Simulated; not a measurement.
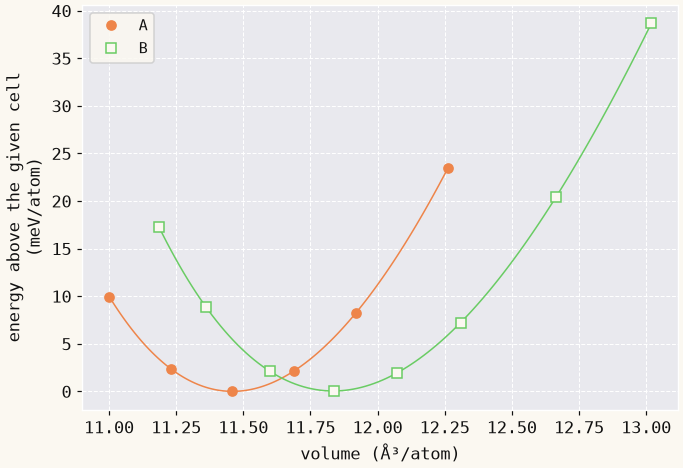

The figure compares two calculations of the energy against volume, each curve from its own zero. The first is for LuPO₄, space group I4_1/amd (No. 141) (cell built by us, not taken from a database).

The cell holds 12 atoms.

Computed with an electronic-structure code: plane-wave density functional theory, PAW datasets, Gaussian smearing 0.05 eV: equation of state, the given cell scaled in volume with shape and atoms relaxed at each volume; third-order Birch-Murnaghan fit. Level: PBE, no spin polarisation.

- PAW set: soft_2
- wave cutoff: 420 eV
- k mesh: 6×6×6
- symmetry use: detected

In the second, the level changes from PBE to r2SCAN, each curve being scaled from that level's own relaxed cell. The second calculation uses wave cutoff 500.0 eV and k mesh 4×4×4.

Which of A and B is the second calculation, and what did the change do?

A. The equilibrium volume falls from 11.83 to 11.46 Å³/atom (−3.1 %) and the bulk modulus rises from 134 to 157 GPa (+17 %).

V0 and the bulk modulus come from third-order Birch–Murnaghan fits.

Cost: 14 of the runs behind this (inputs of 12 atoms) took 20 to 41 s of wall time each (median 24 s), on 4 threads of Arm Neoverse V2. Of these: r2SCAN fixed-volume relaxation (5 runs), 20 to 25 s each; PBE single point, 31 s. This isn't a like-for-like benchmark. The hosts were shared, and the program was a development build.
